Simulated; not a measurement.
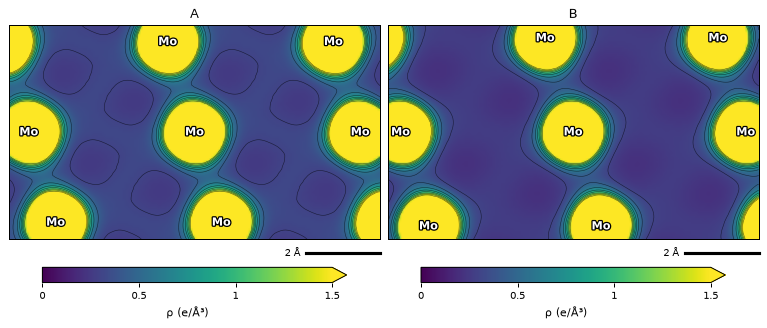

Mo. The valence pseudo-density of two cells that differ in size, on the (11̄0) plane of each (indices in the axes of the calculation cell), at one length scale and on one colour scale: B has 16.2 Å³ an atom and A 14.3.

These are results of DFT, PBEsol, plane waves (420 eV) with PAW, scalar-relativistic, not measurements.

The larger cell:

```
Mo
1.0
    -1.92246    1.92222    1.32974
     1.92222   -1.92246    1.32974
     3.17128    3.17128   -1.33017
Mo
2
Direct
  0.99995 0.00005 0.00000
  0.75005 0.24995 0.50000
```

The smaller cell: a = 2.905 Å, b = 2.905 Å, c = 4.491 Å, α = 97.18°, β = 97.18°, γ = 127.87°.

Question: What changes from the larger cell to the smaller?

Answer: From the larger cell to the smaller, the shortest Mo–Mo contact goes from 2.66 to 2.55 Å, and the density at its midpoint from 0.42 to 0.5 e/Å³; the pressure goes from −10 to 26 GPa.

Time and hardware: of two timed runs behind this (PBEsol equation of state; inputs of 2 atoms), the shorter took 8.8 s of wall time and the longer 10 s, on 2 threads of Intel Xeon Platinum 8259CL (Skylake/Cascade Lake). The hosts were shared, and the program was a development build.
